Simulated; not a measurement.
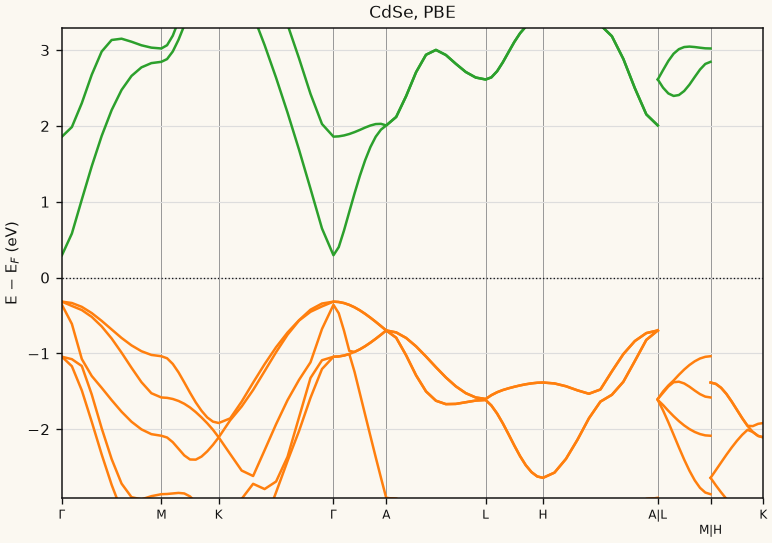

Band structure. Energies are counted from the Fermi level.

System: wurtzite CdSe, space group P6_3mc, 4 atoms in the cell, relaxed with r2SCAN.

Space group P6_3mc (No. 186). a = 4.341 Å, b = 4.341 Å, c = 7.077 Å, α = 90.00°, β = 90.00°, γ = 120.00°
```json
{"atom": "Cd", "site": "2b", "symmetry": "3m.", "x": "0.3333", "y": "0.6667", "z": "0.9995"}
{"atom": "Se", "site": "2b", "symmetry": "3m.", "x": "0.3333", "y": "0.6667", "z": "0.3755"}
```

Method: PBE, built-in PAW set, no spin polarisation, no spin-orbit coupling, 12×12×4 k mesh, 420 eV cutoff, Fermi-Dirac smearing of 0.02 eV.

> Metal, semiconductor or insulator, and what is the gap?

The material is gapped. The gap along this path is 0.61 eV and direct: both edges lie at Γ.

> How many bands meet at the valence-band top?

Two bands meet at the valence-band top at Γ: it is doubly degenerate (spin aside). The next level lies only 0.04 eV lower.

Spin-orbit coupling is left out, which matters for Se. LDA, GGA and most meta-GGA functionals understate gaps.

The PBE band structure behind this (4 atoms in its input) needed 9.7 s of wall time on 4 threads of Arm Neoverse V2, with a peak memory of 0.54 GiB. The command was `dft run input.yaml --threads 4 --pin off --max-ram 7372MiB --backend cpu --events-out ev --progress --plain --runs-dir out`. The host was shared with other jobs. The program was a development build.
